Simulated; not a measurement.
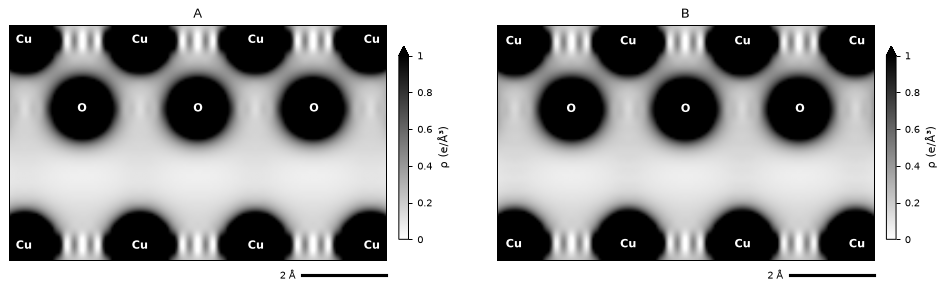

CuO. The valence charge density (pseudo) of two cells that differ in size, on the (110) plane of each (indices in the axes of the calculation cell), at one length scale and on one colour scale: A has 9.4 Å³ an atom and B 9.1.

Level of theory: Kohn-Sham DFT of a periodic cell, PBE, PseudoDojo stringent.

The density is the valence pseudo-density of a pseudopotential calculation; it isn't the true density close to the nuclei.

The larger cell:

```cif
data_structure
_symmetry_space_group_name_H-M 'P 1'
_symmetry_Int_Tables_number 1
_cell_length_a 2.8173
_cell_length_b 2.8173
_cell_length_c 2.7495
_cell_angle_alpha 90.000
_cell_angle_beta 90.000
_cell_angle_gamma 120.000
_cell_volume 18.90
loop_
_atom_site_label
_atom_site_type_symbol
_atom_site_fract_x
_atom_site_fract_y
_atom_site_fract_z
_atom_site_occupancy
Cu1 Cu 0.00000 0.00000 0.00000 1
O1 O 0.66667 0.33333 0.50000 1
```

The smaller cell: a = 2.778 Å, b = 2.778 Å, c = 2.712 Å, α = 90.00°, β = 90.00°, γ = 120.00°.

> What changes from the larger cell to the smaller?

From the larger cell to the smaller, Cu–O goes from 2.13 to 2.10 Å, and the density at its midpoint from 0.43 to 0.45 e/Å³; the pressure goes from 2.8 to 11 GPa.

Timing: two timed runs behind this (PBE single point; inputs of 2 atoms) needed 11 s of wall time each, on 2 threads of Arm Neoverse V1. Launch command: `dft run input.yaml --threads 2 --pin off --max-ram 5632MiB --backend cpu --events-out ev --progress --plain --runs-dir out`. The hosts were shared, so the times are rough. The program was a development build.
